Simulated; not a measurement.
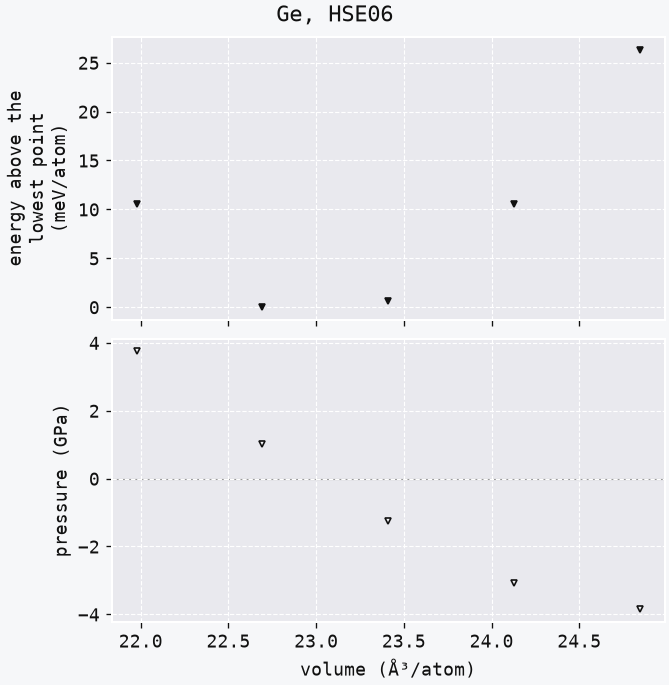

The plot gives the computed energy above the lowest point and pressure against volume for Ge, space group Fd-3m (No. 227) (one of a set of cubic test structures, which need not be the stable phase).

Calculation (development build): equation of state of a cubic crystal from periodic Kohn-Sham density functional theory without spin; pressure corrected for the finite basis. Level: HSE06.

structure type diamond; atoms in cell 2; space group number 227; lattice centring face-centred primitive; k mesh 4×4×4; occupation method Fermi–Dirac; occupation width 0.05 eV; wave cutoff 820 eV; datasets hand-made PAW; density tolerance 1e-10 eV; bands 18; density cutoff ratio 4; search for lower states default; exchange singularity regularized.

Tabulate the plotted points.

```csv
volume (Å³/atom),energy above the lowest point (meV/atom),pressure (GPa)
21.98,10.5,3.746
22.69,0.0,1.028
23.41,0.7,-1.248
24.13,10.6,-3.078
24.84,26.3,-3.843
```

Keep in mind: coarse k-mesh, values are not converged in k.
